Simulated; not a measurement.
System: zincblende CdSe, space group F-43m (No. 216), 2 atoms in the primitive cell, relaxed with r2SCAN; cubic a = 6.136 Å. Starting point: PBE, built-in PAW set, no spin polarisation, no spin-orbit coupling, 4×4×4 k mesh, 420 eV cutoff, fixed occupations. Many-body step: G0W0 with empty bands 172, screening cutoff 120 eV and frequency treatment contour deformation.

In PBE the smallest gap over these k points is 0.54 eV, with direct gaps of 0.54 eV at Γ, 3.06 eV at L and 4.94 eV at X.

What does G0W0 give?

Answer. Over the k points that were corrected, the smallest gap goes from 0.54 eV in PBE (direct at Γ) to 1.09 eV in G0W0 (direct at Γ), a change of +0.55 eV (+102 %). Counted from the valence top, the lowest empty level moves by +0.55 eV at Γ, +0.61 eV at L and +0.37 eV at X; over the 5 points that were corrected the shifts run from +0.37 to +0.61 eV: a spread of 0.24 eV on a mean of 0.54 eV, so one scissor shift doesn't describe this level. Only two empty levels a point were corrected, so a higher one could drop under them. The top filled level also moves against the valence top, by −0.11 eV at X. Down to 1.8 eV under the top, the filled levels drop by about 0.06 eV more for each eV of depth, so the valence band is stretched by about 6 %.

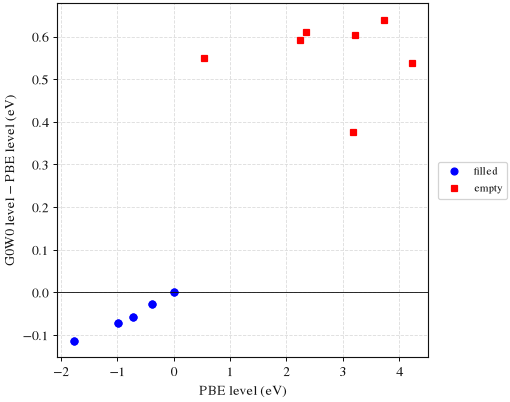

Change of each level from PBE to G0W0 against its PBE energy, both sets counted from their own valence top. Levels over 8 eV under the top or 5 eV above the conduction bottom aren't drawn.

| k point | PBE direct gap (eV) | G0W0 direct gap (eV) |
| --- | --- | --- |
| Γ | 0.54 | 1.09 |
| L | 3.06 | 3.73 |
| X | 4.94 | 5.44 |

The k mesh is coarse (spacing up to 0.44 Å⁻¹), so the values aren't converged. The filled d shell of Cd makes GW gaps converge slowly, so they lie under their value at the basis limit. The GW screening of so narrow a gap isn't settled on this k mesh. Spin-orbit coupling is left out, which matters for Se. The usual form of CdSe is wurtzite, though both occur. Bands, cutoffs and mesh are finite, so these values aren't at the basis limit.

Run time: the run behind this (2 atoms in its input) took 31 s on 2 threads of Arm Neoverse V1, with a peak memory of 0.49 GiB. Launch command: `dft run input.yaml --threads 2 --pin off --max-ram 2211MiB --backend cpu --events-out ev --progress --plain --runs-dir out`. The host was shared with other jobs. The program was a development build.
